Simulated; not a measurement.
## Electronic structure of ZrS₃ in real space

```xyz
16
Lattice="6.8510 0.0000 0.0939 0.0000 7.4637 0.0000 -1.6372 0.0000 6.4711" Properties=species:S:1:pos:R:3 pbc="T T T"
Zr   -0.1107    3.7319    6.1063
Zr    3.3148    0.0000    6.1533
Zr    1.8990    0.0000    0.4117
Zr    5.3245    3.7319    0.4587
S     1.9548    3.7319    4.8409
S     5.3803    0.0000    4.8878
S    -0.1665    0.0000    1.6772
S     3.2590    3.7319    1.7242
S     0.3140    2.3450    1.5903
S     3.7395    6.0769    1.6372
S     1.4743    6.0769    4.9278
S     4.8998    2.3450    4.9747
S     1.4743    1.3868    4.9278
S     4.8998    5.1187    4.9747
S     0.3140    5.1187    1.5903
S     3.7395    1.3868    1.6372
```

Space group C2/m; a cell that goes back to a database of computed crystals (as listed there, or changed since), not necessarily the ambient phase; started from the SrP3-12 prototype, which need not be the ambient phase.

Level of theory: DFT, r2SCAN+rVV10, plane waves, PAW.

The density is the valence pseudo-density of a PAW calculation; it isn't the true density close to the nuclei.

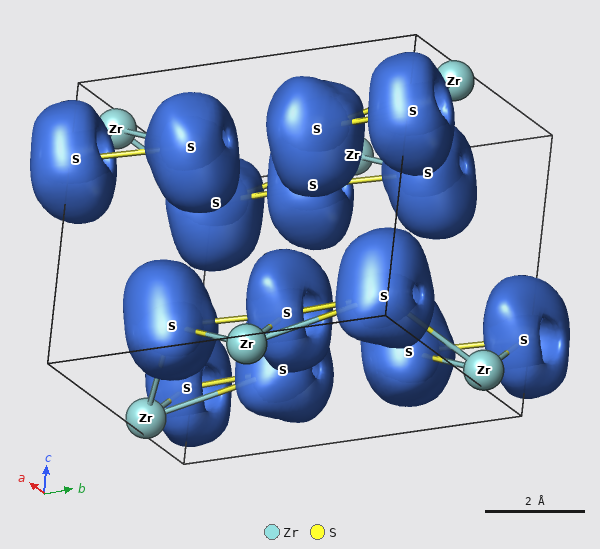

Figure 1. Isosurface of the electron localisation function at 0.75 (blue), seen at an oblique angle. Core shells and regions of very low density are left out. Sticks mark near contacts.

Identify the bonds, lone pairs and shells in this picture.

The surface consists of twelve regions wrapped around S (the valence shell of each), counted in one cell of 16 atoms. Regions shared between cells count once. Along the contacts the grid gives the following. S–S (2.40 Å): the ELF peaks at about 0.80 in the valence shell of S, 0.8 Å from its nucleus, and drops to about 0.55 between the two atoms. Zr–S (2.42 Å): the ELF peaks at about 0.90 in the valence shell of S, 0.8 Å from its nucleus, and is about 0.50 at the midpoint.

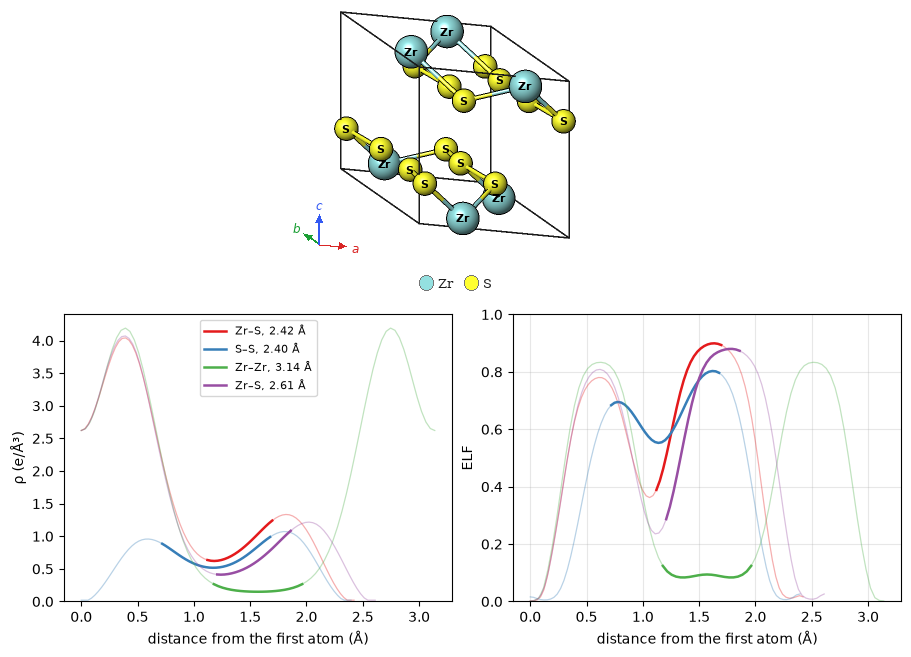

Figure 2. Valence charge density (pseudo) and electron localisation function along straight lines between neighbouring atoms. Thin, pale parts lie inside the atomic spheres. The structure is drawn too.

What can be read from the curves?

Zr–S (2.42 Å): the density is about 0.62 e/Å³ at the midpoint; the ELF peaks at about 0.90 in the valence shell of S, 0.8 Å from its nucleus, and is about 0.50 at the midpoint.
S–S (2.40 Å): the density is about 0.52 e/Å³ at the midpoint; the ELF peaks at about 0.80 in the valence shell of S, 0.8 Å from its nucleus, and drops to about 0.55 between the two atoms.
Zr–Zr (3.14 Å): the density is about 0.15 e/Å³ at the midpoint; the ELF is about 0.10 at the midpoint: no localised pair shows between them.
Zr–S (2.61 Å): the density is about 0.42 e/Å³ at the midpoint; the ELF peaks at about 0.90 in the valence shell of S, 0.8 Å from its nucleus, and is about 0.45 at the midpoint.

Metal or insulator at this level of theory?

It is gapped, with a Kohn–Sham gap of 0.48 eV at the computed k-points, an upper bound to the gap of this method.

Cost: the r2SCAN+rVV10 single point behind this (8 atoms in its input) needed 18 s on 4 threads of Arm Neoverse V1, with a peak memory of 1.2 GiB. The command was `dft run input.yaml --threads 4 --pin off --max-ram 4608MiB --backend cpu --events-out ev --progress --plain --runs-dir out`. The host was shared, and the program was a development build.
